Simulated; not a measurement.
## MgO: single-point calculation

The run: single-point calculation of MgO (Pm-3m, 2 atoms in the cell). Method and program: DFT, r2SCAN, plane waves, PAW, no spin polarisation.

The structure was built on a prototype by a generator. The geometry comes from this level: r2SCAN. It belongs to a series of runs on one base structure; here: scf.n_extra_bands = 1.

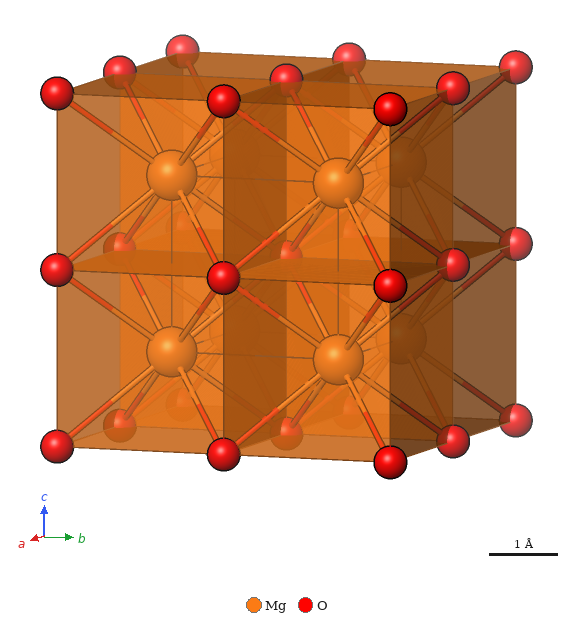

The input geometry (polyhedral view of the cell of the calculation, seen slightly off an axis; polyhedra are completed across the faces of the cell).

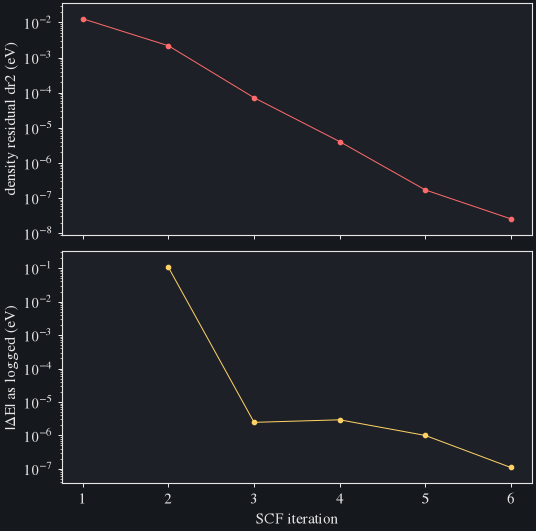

Convergence of the self-consistent field: density residual dr2 and size of the energy change against the SCF iteration. The residual falls at every step.

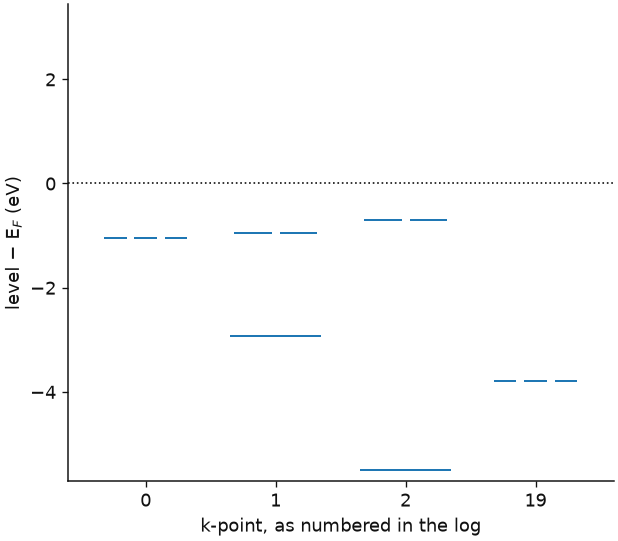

Kohn–Sham levels near the Fermi level (dotted) at the few k-points that the log prints; levels within 0.02 eV of each other stand side by side. Among these points the highest filled and lowest empty levels are 4.20 eV apart; the gap on the full mesh, 3.49 eV, has an edge at a point that isn't printed.

The input that produced these results follows, with the program's output.

Input file:
```yaml
crystal:
  lattice:
    - [2.6233491278, 0.0, 0.0]
    - [0.0, 2.6233491278, 0.0]
    - [0.0, 0.0, 2.6233491278]
  atoms:
    - { symbol: Mg, position: [0.0, 0.0, 0.0] }
    - { symbol: O, position: [0.5, 0.5, 0.5] }
kpoints:
  mp_grid: { grid: [6, 6, 6] }
hamiltonian:
  xc: r2scan
scf:
  occupations: { method: fixed }
  n_extra_bands: 1
output:
  forces: true
  stress: true
  eigenvalues: true
```

Command:
```bash
dft run input.yaml --threads 4 --pin off --max-ram 3686MiB --backend cpu --events-out ev --progress --plain --runs-dir out
```

What the program printed:
```
scf.n_extra_bands = 1 over 8 filled bands (N_el = 16.0): the run solves 9 bands
Engine: dft, x86_64-unknown-linux-gnu
Pseudopotentials: kind: paw
Pseudopotential: Mg, paw, valence charge 10, recommended cutoff 500 eV (meta_gga), Mg.paw
Pseudopotential: O, paw, valence charge 6, recommended cutoff 500 eV (meta_gga), O.paw
Functional definition: r2SCAN
  parameter k0 = 0.174
  parameter k1 = 0.065
  parameter a1 = 4.9479
  exchange = r2scan_x(k0 = k0, k1 = k1, a1 = a1)
  correlation = r2scan_c
Crystal: 2 atoms, lattice volume = 18.054 Å³
Basis set: ecut = 500 eV, 461 PW (Γ), exchange–correlation on 80×80×80 points (64 copies of the dense FFT grid, shifted against one another)
Bands: 9, of which v1, the nominal top of the filled ones, is band 8 counted from 1 (7 counted from 0)
Symmetry: 48 space group operations
Space group: Pm-3m (ITA 221), of the structure as read, at distance tolerance 2.6e-5 Å
k-points: 20 of 216
Non-local potential: Mg, projectors of the file, l = 0: 3, l = 1: 2, l = 2: 1
Non-local potential: O, projectors of the file, l = 0: 2, l = 1: 2, l = 2: 1
PAW form: soft (Blöchl's): semilocal exchange-correlation on the pseudo side does not see the compensation charge
PAW frozen core: Mg, regenerated for the run's functional (the file was generated under x = pbe(κ = 0.804, μ = 0.2195149727645171), c = pbe(β = 0.06672455060314922))
PAW frozen core: O, regenerated for the run's functional (the file was generated under x = pbe(κ = 0.804, μ = 0.2195149727645171), c = pbe(β = 0.06672455060314922))
PAW one-centre angular grid: Mg, 302 points (default); XC on 224 Gauss nodes
PAW one-centre angular grid: O, 302 points (default); XC on 160 Gauss nodes
Initial density: superposition of atomic densities (neutral atoms: chi_scale 0, normalization atom), corrected by the library's trained network
Initial wavefunctions: pseudopotential atomic-orbital guess
Functional: x = r2scan, c = r2scan; τ floored in thin density (d = 2e-4 eV/Å³)
SCF iter   1: F=—  HF=-2496.607062 eV  |F-HF|=—  |Δ(HF+E_count)|=         —  Δρ=9.97e-3  dr2=1.27e-2  dr2_τ=6.36e-2  ethr=1.77e-3  ⟨swp⟩=4.0  Hψ=1067  notcnv=0
preconditioner: auto → none  [insulator: Δε(μ)=3.420 eV  Ē_g=14.608 eV  n_scr=6 (ndim 8)  ℏωp=24.7 eV  f_vac=0.000  ε∞_Penn≈3.9]
SCF iter   2: F=—  HF=-2496.711936 eV  |F-HF|=—  |Δ(HF+E_count)|=   1.05e-1  Δρ=4.96e-3  dr2=2.17e-3  dr2_τ=2.42e-4  ethr=7.94e-5  ⟨swp⟩=2.6  Hψ=513  notcnv=0
SCF iter   3: F=—  HF=-2496.711938 eV  |F-HF|=—  |Δ(HF+E_count)|=   2.46e-6  Δρ=1.03e-3  dr2=7.20e-5  dr2_τ=1.31e-5  ethr=1.36e-5  ⟨swp⟩=3.0  Hψ=352  notcnv=0
SCF iter   4: F=—  HF=-2496.711941 eV  |F-HF|=—  |Δ(HF+E_count)|=   2.93e-6  Δρ=1.61e-4  dr2=4.06e-6  dr2_τ=4.51e-7  ethr=4.50e-7  ⟨swp⟩=2.6  Hψ=322  notcnv=0
SCF iter   5: F=—  HF=-2496.711940 eV  |F-HF|=—  |Δ(HF+E_count)|=   1.00e-6  Δρ=4.23e-5  dr2=1.71e-7  dr2_τ=2.88e-8  ethr=2.54e-8  ⟨swp⟩=2.0  Hψ=256  notcnv=0
SCF iter   6: F=-2496.711940 eV  HF=-2496.711940 eV  |F-HF|=1.77e-8  |Δ(HF+E_count)|=   1.10e-7  Δρ=1.42e-5  dr2=2.56e-8  dr2_τ=3.89e-9  ethr=6.25e-10  ⟨swp⟩=5.0  Hψ=889  notcnv=0
SCF 1 converged in 6 iterations: F = -2496.711940 eV  dr2 = 2.56e-8
  greatest PAW one-centre occupation: 1.000 electrons in one spin orbital (limit 2), on the Mg atom at site 0 (counted from 0), in its partial waves of l = 0
SCF converged after 6 iterations
Free energy (F): -2496.711940 eV
Harris-Foulkes:  -2496.711940 eV  (|F-HF|=1.77e-8)
Internal energy: -2496.711940 eV  (E = F + TS)
E sigma→0 (E₀):  -2496.711940 eV
Fermi energy:    9.933313 eV
--- Per-component energies (eV) ---
  E_band       = -305.992881
  E_kinetic    = 256.174711
  E_local      = -1540.698244  (includes V_loc(G=0)·N_el)
  E_nonlocal   = 142.597598
  E_hartree    = 527.668397
  E_xc         = -103.052347
  E_vxc        = -148.825739  (∫ρ·V_xc dr)
  E_paw        = -456.200707  (= ΣΔE_a)
  E_vpaw       = -80.238611  (= ΣTr[D̂ρ^β])
  E_aug_tail   = 0.000898  (compensation charges beyond the density's cutoff)
  E_vtau       = 9.662136  (kinetic-family band-sum trace: ∫τ·v_τ [+ j·A + Jᵃ·Aᵃ] dr)
  E_ewald      = -1323.144097
  E_core_change = -0.058149  (= ΣΔE_core)
  E_smearing   = -0.000000  (= −TS)
  E_closure    = -0.000000  (closes the sum)
  Σ components = -2496.711940   (vs F -2496.711940, Δ=0.00e0)
--- Forces (eV/Å), atoms counted from 1 ---
  atom   1  Mg    -0.00000000     0.00000000    -0.00000000
  atom   2  O      0.00000000     0.00000000     0.00000000
  max |Σ_I F_I| component: 1.26e-29 eV/Å
--- Stress (GPa, compression-positive) ---
       -0.003231       0.000000      -0.000000
        0.000000      -0.003231       0.000000
        0.000000       0.000000      -0.003231
  P = ⅓ Tr σ = -0.0032 GPa (-0.032 kbar)
--- Band table (eV; the first three rows and the last of 20) ---
  k-point 0: bands = ["-67.6337", "-32.6793", "-32.6793", "-32.6793", "-9.6488", "8.8789", "8.8789", "8.8789", "13.4228"]
  k-point 1: bands = ["-67.6306", "-32.7125", "-32.6763", "-32.6763", "-9.3758", "7.0147", "8.9902", "8.9902", "14.7378"]
  k-point 2: bands = ["-67.6243", "-32.7787", "-32.6702", "-32.6702", "-8.7590", "4.4367", "9.2232", "9.2232", "16.6808"]
  k-point 19: bands = ["-67.5972", "-32.7712", "-32.7712", "-32.7712", "-6.6817", "6.1487", "6.1487", "6.1487", "18.4008"]
```

Summary:

| quantity | value |
| --- | --- |
| outcome | converged |
| space group (tolerance 0.01 Å) | Pm-3m (221) |
| electrons treated | 16 |
| free energy | −2496.7119 eV |
| Fermi energy | 9.933 eV |
| gap on the k-point mesh | 3.49 eV |
| pressure | 0.00 GPa |
| largest force (length of the vector) | under 0.001 eV/Å |
| hardware | 4 threads of Intel Xeon @ 2.50GHz (Skylake/Cascade Lake), 189 GiB of memory available, shared host |
| wall time | 3.4 s (CPU time 3.1 s) |
| peak memory | 0.31 GiB |

Remarks:

Settings noted for this run: scf.n_extra_bands = 1.
